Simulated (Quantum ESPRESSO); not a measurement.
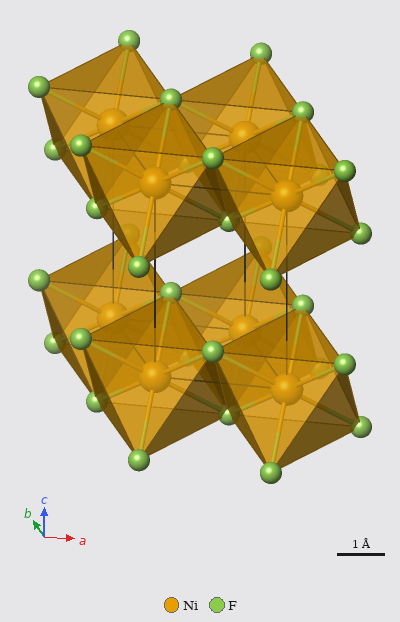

The structure (polyhedral view of the cell of the calculation, seen at an oblique angle; polyhedra are completed across the faces of the cell).

## Run report: NiF$_{2}$, projected density-of-states run (part 1 of 3)

The run: projected density-of-states run of NiF$_{2}$ (P-3m1, 3 atoms in the cell). Method and program: Kohn-Sham DFT of a periodic cell, PBEsol, DFT+U, GBRV 1.5 PBEsol, spin-polarised (Quantum ESPRESSO 7.5).

The structure was built on a prototype by a generator; it need not be a known phase.

Input file:
```
&CONTROL
  calculation = 'scf'
  prefix = 'pwscf'
  outdir = './tmp'
  pseudo_dir = './pseudo'
  tprnfor = .true.
  disk_io = 'low'
/
&SYSTEM
  ibrav = 0
  nat = 3
  ntyp = 2
  ecutwfc = 45
  ecutrho = 360
  nbnd = 27
  occupations = 'smearing'
  smearing = 'gaussian'
  degauss = 0.00367493
  nspin = 2
  starting_magnetization(1) = 0.1111
  starting_magnetization(2) = 0
  nosym = .true.
/
&ELECTRONS
  conv_thr = 1.2d-07
  electron_maxstep = 120
  mixing_beta = 0.3
  mixing_ndim = 12
  startingpot = 'file'
  mixing_fixed_ns = 5
/
ATOMIC_SPECIES
Ni    58.6934 ni_pbesol_v1.4.uspp.F.UPF
F     18.9984 f_pbesol_v1.4.uspp.F.UPF
CELL_PARAMETERS angstrom
   2.8796689800    0.0000000000    0.0000000000
  -1.4398344900    2.4938664900    0.0000000000
   0.0000000000    0.0000000000    4.6455037400
ATOMIC_POSITIONS crystal
Ni     0.0000000000    0.0000000000    0.0000000000
F      0.3333333333    0.6666666667    0.2520000000
F      0.6666666667    0.3333333333    0.7480000000
K_POINTS automatic
3 3 2 0 0 0
HUBBARD {ortho-atomic}
U Ni-3d 3.0
```

File nscf.in:
```
&CONTROL
  calculation = 'nscf'
  prefix = 'pwscf'
  outdir = './tmp'
  pseudo_dir = './pseudo'
  disk_io = 'low'
/
&SYSTEM
  ibrav = 0
  nat = 3
  ntyp = 2
  ecutwfc = 45
  ecutrho = 360
  nbnd = 27
  occupations = 'tetrahedra_opt'
  nspin = 2
  starting_magnetization(1) = 0.1111
  starting_magnetization(2) = 0
  nosym = .true.
/
&ELECTRONS
  conv_thr = 1d-08
  electron_maxstep = 120
  mixing_beta = 0.3
  mixing_ndim = 12
  startingpot = 'file'
  mixing_fixed_ns = 5
/
ATOMIC_SPECIES
Ni    58.6934 ni_pbesol_v1.4.uspp.F.UPF
F     18.9984 f_pbesol_v1.4.uspp.F.UPF
CELL_PARAMETERS angstrom
   2.8796689800    0.0000000000    0.0000000000
  -1.4398344900    2.4938664900    0.0000000000
   0.0000000000    0.0000000000    4.6455037400
ATOMIC_POSITIONS crystal
Ni     0.0000000000    0.0000000000    0.0000000000
F      0.3333333333    0.6666666667    0.2520000000
F      0.6666666667    0.3333333333    0.7480000000
K_POINTS automatic
5 5 3 0 0 0
HUBBARD {ortho-atomic}
U Ni-3d 3.0
```

File projwfc.in:
```
&PROJWFC
  prefix = 'pwscf'
  outdir = './tmp'
  filpdos = 'p'
  Emin = -10
  Emax = 15
  DeltaE = 0.05
/
```

File start.in:
```
&CONTROL
  calculation = 'scf'
  prefix = 'pwscf'
  outdir = './tmp'
  pseudo_dir = './pseudo'
  disk_io = 'nowf'
/
&SYSTEM
  ibrav = 0
  nat = 3
  ntyp = 2
  ecutwfc = 45
  ecutrho = 360
  nbnd = 27
  occupations = 'smearing'
  smearing = 'gaussian'
  degauss = 0.00367493
  nspin = 2
  starting_magnetization(1) = 0.1111
  starting_magnetization(2) = 0
  nosym = .true.
/
&ELECTRONS
  conv_thr = 1.2d-07
  electron_maxstep = 1
  mixing_beta = 0.3
  mixing_ndim = 12
  scf_must_converge = .false.
/
ATOMIC_SPECIES
Ni    58.6934 ni_pbesol_v1.4.uspp.F.UPF
F     18.9984 f_pbesol_v1.4.uspp.F.UPF
CELL_PARAMETERS angstrom
   2.8796689800    0.0000000000    0.0000000000
  -1.4398344900    2.4938664900    0.0000000000
   0.0000000000    0.0000000000    4.6455037400
ATOMIC_POSITIONS crystal
Ni     0.0000000000    0.0000000000    0.0000000000
F      0.3333333333    0.6666666667    0.2520000000
F      0.6666666667    0.3333333333    0.7480000000
K_POINTS automatic
3 3 2 0 0 0
HUBBARD {ortho-atomic}
U Ni-3d 3.0
```

Hardware: 1 thread of AMD EPYC (Zen 5), 16 GiB of memory available, shared host.

Launch command:
```bash
OMP_NUM_THREADS=1 pw.x -in start.in > start.out
cp occup.txt tmp/pwscf.save/occup.txt
OMP_NUM_THREADS=1 pw.x -in pw.in > pw.out
OMP_NUM_THREADS=1 pw.x -in nscf.in > nscf.out
OMP_NUM_THREADS=1 projwfc.x -in projwfc.in > projwfc.out
```

The program's output:
```
This program is part of the open-source Quantum ESPRESSO suite
     for quantum simulation of materials; please cite
         "P. Giannozzi et al., J. Phys.:Condens. Matter 21 395502 (2009);
         "P. Giannozzi et al., J. Phys.:Condens. Matter 29 465901 (2017);
         "P. Giannozzi et al., J. Chem. Phys. 152 154105 (2020);
          URL
     in publications or presentations arising from this work. More details at

     G-vector sticks info
     --------------------
     sticks:   dense  smooth     PW     G-vecs:    dense   smooth      PW
     Sum         745     367    121                25997     9139    1653

     Using Slab Decomposition

     bravais-lattice index     =            0
     lattice parameter (alat)  =       5.4418  a.u.
     unit-cell volume          =     225.1361 (a.u.)^3
     number of atoms/cell      =            3
     number of atomic types    =            2
     number of electrons       =        32.00
     number of Kohn-Sham states=           27
     kinetic-energy cutoff     =      45.0000  Ry
     charge density cutoff     =     360.0000  Ry
     scf convergence threshold =      1.2E-07
     mixing beta               =       0.3000
     number of iterations used =           12  plain     mixing
     Exchange-correlation= SLA  PW   PSX  PSC
                           (   1   4  10   8   0   0   0)
     Hubbard projectors: ortho-atomic
     Hubbard parameters of DFT+U (Dudarev formulation) in eV:
     U(Ni-3d) =  3.0000

     Internal variables: lda_plus_u =T, lda_plus_u_kind = 0

     Internal variables: orbital_resolved =F, hub_pot_fix =F, apply_U = F

     celldm(1)=   5.441786  celldm(2)=   0.000000  celldm(3)=   0.000000
     celldm(4)=   0.000000  celldm(5)=   0.000000  celldm(6)=   0.000000

     crystal axes: (cart. coord. in units of alat)
               a(1) = (   1.000000   0.000000   0.000000 )
               a(2) = (  -0.500000   0.866025   0.000000 )
               a(3) = (   0.000000   0.000000   1.613208 )

     reciprocal axes: (cart. coord. in units 2 pi/alat)
               b(1) = (  1.000000  0.577350 -0.000000 )
               b(2) = (  0.000000  1.154701  0.000000 )
               b(3) = (  0.000000 -0.000000  0.619883 )

     PseudoPot. # 1 for Ni read from file:
     ni_pbesol_v1.4.uspp.F.UPF
     Pseudo is Ultrasoft + core correction, Zval = 18.0
     Generated by new atomic code, or converted to UPF format
     Using radial grid of  865 points,  6 beta functions with:
                l(1) =   0
                l(2) =   0
                l(3) =   1
                l(4) =   1
                l(5) =   2
                l(6) =   2
     Q(r) pseudized with 10 coefficients,  rinner =    0.980   0.980   0.980
                                                       0.980   0.980

     PseudoPot. # 2 for F  read from file:
     f_pbesol_v1.4.uspp.F.UPF
     Pseudo is Ultrasoft, Zval =  7.0
     Generated by new atomic code, or converted to UPF format
     Using radial grid of  799 points,  4 beta functions with:
                l(1) =   0
                l(2) =   0
                l(3) =   1
                l(4) =   1
     Q(r) pseudized with  8 coefficients,  rinner =    0.950   0.950   0.950

     atomic species   valence    mass     pseudopotential
     Ni               18.00    58.69340     Ni( 1.00)
     F                 7.00    18.99840     F ( 1.00)

     Starting magnetic structure
     atomic species   magnetization
     Ni              0.111
     F               0.000

     No symmetry found

   Cartesian axes

     site n.     atom                  positions (alat units)
         1        Ni     tau(   1) = (   0.0000000   0.0000000   0.0000000  )
         2        F      tau(   2) = (  -0.0000000   0.5773503   0.4065283  )
         3        F      tau(   3) = (   0.5000000   0.2886751   1.2066792  )

     number of k points=    10  Gaussian smearing, width (Ry)=  0.0037
                       cart. coord. in units 2pi/alat
        k(    1) = (   0.0000000   0.0000000   0.0000000), wk =   0.0555556
        k(    2) = (   0.0000000   0.0000000  -0.3099415), wk =   0.0555556
        k(    3) = (   0.0000000   0.3849002   0.0000000), wk =   0.1111111
        k(    4) = (   0.0000000   0.3849002  -0.3099415), wk =   0.1111111
        k(    5) = (   0.3333333   0.1924501   0.0000000), wk =   0.1111111
        k(    6) = (   0.3333333   0.1924501  -0.3099415), wk =   0.1111111
        k(    7) = (   0.3333333   0.5773503   0.0000000), wk =   0.1111111
        k(    8) = (   0.3333333   0.5773503  -0.3099415), wk =   0.1111111
        k(    9) = (   0.3333333  -0.1924501   0.0000000), wk =   0.1111111
        k(   10) = (   0.3333333  -0.1924501  -0.3099415), wk =   0.1111111

     Dense  grid:    25997 G-vectors     FFT dimensions: (  36,  36,  54)

     Smooth grid:     9139 G-vectors     FFT dimensions: (  24,  24,  40)

     Check: negative core charge=   -0.000003
     Generating pointlists ...
     new r_m :   0.2913 (alat units)  1.5850 (a.u.) for type    1
     new r_m :   0.2913 (alat units)  1.5850 (a.u.) for type    2

     The initial density is read from file :
     ./tmp/pwscf.save/charge-density

     Number of Hubbard iterations with fixed ns =  5

     STARTING HUBBARD OCCUPATIONS:

     =================== HUBBARD OCCUPATIONS ===================
     ------------------------ ATOM    1 ------------------------
     Tr[ns(  1)] (up, down, total) =   5.00000  3.00000  8.00000
     Atomic magnetic moment for atom   1 =   2.00000
     SPIN  1
     eigenvalues:
       1.000  1.000  1.000  1.000  1.000
     eigenvectors (columns):
       1.000  0.000  0.000  0.000  0.000
       0.000  1.000  0.000  0.000  0.000
       0.000  0.000  1.000  0.000  0.000
       0.000  0.000  0.000  1.000  0.000
       0.000  0.000  0.000  0.000  1.000
     occupation matrix ns (before diag.):
       1.000  0.000  0.000  0.000  0.000
       0.000  1.000  0.000  0.000  0.000
       0.000  0.000  1.000  0.000  0.000
       0.000  0.000  0.000  1.000  0.000
       0.000  0.000  0.000  0.000  1.000
     SPIN  2
     eigenvalues:
       0.000  0.000  1.000  1.000  1.000
     eigenvectors (columns):
       0.000  0.000  1.000  0.000  0.000
       0.000  0.000  0.000  0.000  1.000
       1.000  0.000  0.000  0.000  0.000
       0.000  0.000  0.000  1.000  0.000
       0.000  1.000  0.000  0.000  0.000
     occupation matrix ns (before diag.):
       1.000  0.000  0.000  0.000  0.000
       0.000  1.000  0.000  0.000  0.000
       0.000  0.000  0.000  0.000  0.000
       0.000  0.000  0.000  1.000  0.000
       0.000  0.000  0.000  0.000  0.000

     Number of occupied Hubbard levels =    8.0000

     Atomic wfc used for Hubbard projectors are orthogonalized

     Starting wfcs are   21 randomized atomic wfcs +    6 random wfcs

     Self-consistent Calculation

     iteration #  1     ecut=    45.00 Ry     beta= 0.30
     Davidson diagonalization with overlap
     ethr =  1.00E-05,  avg # of iterations = 12.7

     =================== HUBBARD OCCUPATIONS ===================
     ------------------------ ATOM    1 ------------------------
     Tr[ns(  1)] (up, down, total) =   4.55327  4.53049  9.08376
     Atomic magnetic moment for atom   1 =   0.02277
     SPIN  1
     eigenvalues:
       0.903  0.905  0.905  0.920  0.920
     eigenvectors (columns):
       1.000 -0.001 -0.000 -0.000 -0.000
       0.000  0.667 -0.405 -0.584  0.224
      -0.000 -0.405 -0.667  0.224  0.584
       0.000  0.324  0.534  0.280  0.729
      -0.000 -0.535  0.324 -0.729  0.280
     occupation matrix ns (before diag.):
       0.903  0.000 -0.000 -0.000  0.000
       0.000  0.911  0.000  0.000  0.008
      -0.000  0.000  0.911  0.008 -0.000
      -0.000  0.000  0.008  0.914  0.000
       0.000  0.008 -0.000  0.000  0.914
     SPIN  2
     eigenvalues:
       0.900  0.901  0.902  0.913  0.914
     eigenvectors (columns):
       0.000  0.000  1.000  0.000  0.000
      -0.000  0.610 -0.000 -0.792  0.001
       0.899  0.000  0.000 -0.000 -0.439
      -0.439 -0.000  0.000 -0.001 -0.899
       0.000 -0.792  0.000 -0.610  0.001
     occupation matrix ns (before diag.):
       0.902 -0.000 -0.000 -0.000 -0.000
      -0.000  0.908 -0.000 -0.000  0.006
      -0.000 -0.000  0.903  0.005 -0.000
      -0.000 -0.000  0.005  0.911 -0.000
      -0.000  0.006 -0.000 -0.000  0.906

     Number of occupied Hubbard levels =    9.0838

     RESET ns to initial values (iter <= mixing_fixed_ns)

     total energy              =    -425.29803668 Ry
     estimated scf accuracy    <      97.02427174 Ry

     total magnetization       =     1.45 Bohr mag/cell
     absolute magnetization    =     1.45 Bohr mag/cell

     iteration #  2     ecut=    45.00 Ry     beta= 0.30
     Davidson diagonalization with overlap
     ethr =  1.00E-02,  avg # of iterations =  3.5

     RESET ns to initial values (iter <= mixing_fixed_ns)

     total energy              =    -439.80974543 Ry
     estimated scf accuracy    <       6.11387048 Ry

     total magnetization       =     2.00 Bohr mag/cell
     absolute magnetization    =     2.01 Bohr mag/cell

     iteration #  3     ecut=    45.00 Ry     beta= 0.30
     Davidson diagonalization with overlap
     ethr =  1.00E-02,  avg # of iterations =  1.6

     RESET ns to initial values (iter <= mixing_fixed_ns)

     total energy              =    -439.82340769 Ry
     estimated scf accuracy    <       0.90395623 Ry

     total magnetization       =     2.00 Bohr mag/cell
     absolute magnetization    =     2.01 Bohr mag/cell

     iteration #  4     ecut=    45.00 Ry     beta= 0.30
     Davidson diagonalization with overlap
     ethr =  2.82E-03,  avg # of iterations =  2.2

     RESET ns to initial values (iter <= mixing_fixed_ns)

     total energy              =    -439.99189408 Ry
     estimated scf accuracy    <       0.06461556 Ry

     total magnetization       =     2.00 Bohr mag/cell
     absolute magnetization    =     2.02 Bohr mag/cell

     iteration #  5     ecut=    45.00 Ry     beta= 0.30
     Davidson diagonalization with overlap
     ethr =  2.02E-04,  avg # of iterations =  2.2

     RESET ns to initial values (iter <= mixing_fixed_ns)

     total energy              =    -439.99430951 Ry
     estimated scf accuracy    <       0.03683703 Ry

     total magnetization       =     2.00 Bohr mag/cell
     absolute magnetization    =     2.02 Bohr mag/cell

     iteration #  6     ecut=    45.00 Ry     beta= 0.30
     Davidson diagonalization with overlap
     ethr =  1.15E-04,  avg # of iterations =  2.9

     total energy              =    -440.00472222 Ry
     estimated scf accuracy    <       0.03009423 Ry

     total magnetization       =     2.00 Bohr mag/cell
     absolute magnetization    =     2.04 Bohr mag/cell

     iteration #  7     ecut=    45.00 Ry     beta= 0.30
     Davidson diagonalization with overlap
     ethr =  9.40E-05,  avg # of iterations =  1.4

     total energy              =    -440.00264457 Ry
     estimated scf accuracy    <       0.02963824 Ry

     total magnetization       =     2.00 Bohr mag/cell
     absolute magnetization    =     2.04 Bohr mag/cell

     iteration #  8     ecut=    45.00 Ry     beta= 0.30
     Davidson diagonalization with overlap
     ethr =  9.26E-05,  avg # of iterations =  1.0

     total energy              =    -440.00950107 Ry
     estimated scf accuracy    <       0.03061469 Ry

     total magnetization       =     2.00 Bohr mag/cell
     absolute magnetization    =     2.04 Bohr mag/cell

     iteration #  9     ecut=    45.00 Ry     beta= 0.30
     Davidson diagonalization with overlap
     ethr =  9.26E-05,  avg # of iterations =  1.1

     total energy              =    -439.99192235 Ry
     estimated scf accuracy    <       0.03032934 Ry

     total magnetization       =     2.00 Bohr mag/cell
     absolute magnetization    =     2.04 Bohr mag/cell

     iteration # 10     ecut=    45.00 Ry     beta= 0.30
     Davidson diagonalization with overlap
     ethr =  9.26E-05,  avg # of iterations =  1.4

     total energy              =    -439.96740077 Ry
     estimated scf accuracy    <       0.02995871 Ry

     total magnetization       =     2.00 Bohr mag/cell
     absolute magnetization    =     2.03 Bohr mag/cell

     iteration # 11     ecut=    45.00 Ry     beta= 0.30
     Davidson diagonalization with overlap
     ethr =  9.26E-05,  avg # of iterations =  1.0

     total energy              =    -439.97358613 Ry
     estimated scf accuracy    <       0.02891005 Ry

     total magnetization       =     2.00 Bohr mag/cell
     absolute magnetization    =     2.03 Bohr mag/cell

     iteration # 12     ecut=    45.00 Ry     beta= 0.30
     Davidson diagonalization with overlap
     ethr =  9.03E-05,  avg # of iterations =  1.0

     total energy              =    -439.97217457 Ry
     estimated scf accuracy    <       0.02874047 Ry

     total magnetization       =     2.00 Bohr mag/cell
     absolute magnetization    =     2.03 Bohr mag/cell

     iteration # 13     ecut=    45.00 Ry     beta= 0.30
     Davidson diagonalization with overlap
     ethr =  8.98E-05,  avg # of iterations =  1.0

     total energy              =    -439.97718491 Ry
     estimated scf accuracy    <       0.02903627 Ry

     total magnetization       =     2.00 Bohr mag/cell
     absolute magnetization    =     2.03 Bohr mag/cell
```

Timing: the Quantum ESPRESSO run behind this (3 atoms in its input) took 36 s of wall time on one thread of AMD EPYC 9R45 (Zen 5). The machine was shared with other jobs.
